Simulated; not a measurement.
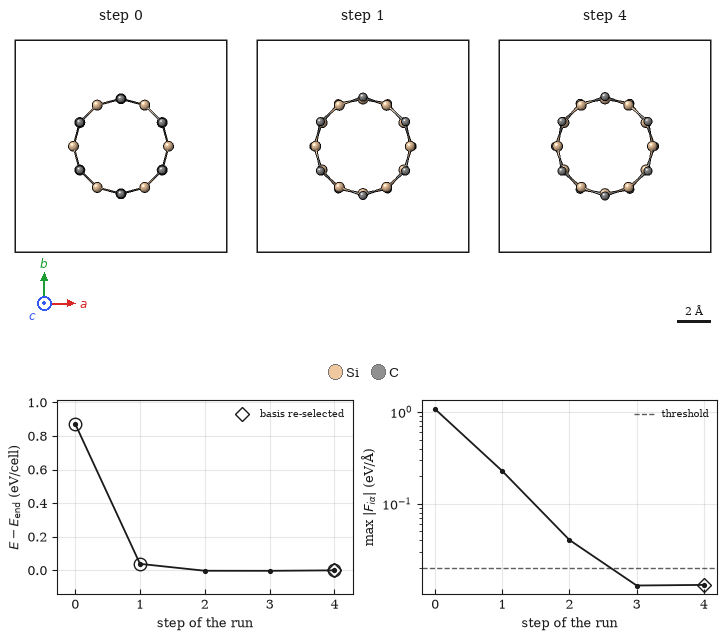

Frames of a relaxation of a wire of composition SiC, marked on the history of the run. The picture is a ball-and-stick view of the cell of the calculation, with the vacuum cut short, seen along the c axis.

Case: (6,0) tube.

Method: DFT PBE, scalar-relativistic, plane waves, PAW. Settings: plane-wave cutoff 420 eV; k-point mesh 1 × 1 × 9; occupations gaussian; smearing width 0.05 eV; no spin polarisation; cell relaxed at fixed a, b, alpha, beta, gamma; force threshold 0.02 eV/Å; at most 45 steps.

**What happens along the run?**

The largest moves relative to the centre of the atoms, 0.13 Å, are those of C atoms. By element the largest moves are C 0.13 Å, Si 0.01 Å. Along the periodic axis the drawn cell goes c 5.363 → 5.322 Å (−0.8 %). Some distances before and after: C–Si 1.773 → 1.798 Å. Among the angles between lasting bonds that change: C–Si–C 113.0° → 118.4°, Si–C–Si 113.0° → 110.1°, Si–C–Si 120.3° → 117.6°. The energy falls by 0.873 eV per cell of the calculation in 3 accepted moves (4 points after the start). The largest force component goes from 1.1 to 0.013 eV/Å. At 1 point the geometry stayed and the basis and grid were re-selected for the new cell (energy shift of 2.8 meV per cell of the calculation at most each time). Cost: 2.4 min on 4 threads of Intel(R) Xeon(R) Processor @ 2.50GHz (Skylake/Cascade Lake), with other jobs on the host, peak memory 1.9 GiB. Energy changes below include the shifts from bases selected anew. From step 0 to 1: C atoms move most (0.10 Å), energy −0.834 eV per cell of the calculation. From step 1 to 4: C atoms move most (0.03 Å), energy −38.6 meV per cell of the calculation.

```
step  E − E(0), meV/atom  largest force component, eV/Å                      note
   0                0.00                         1.0776                          
   1              -34.76                         0.2280                          
   2              -36.47                         0.0404                          
   3              -36.48                         0.0129                          
   4              -36.37                         0.0131  same geometry, new basis
```
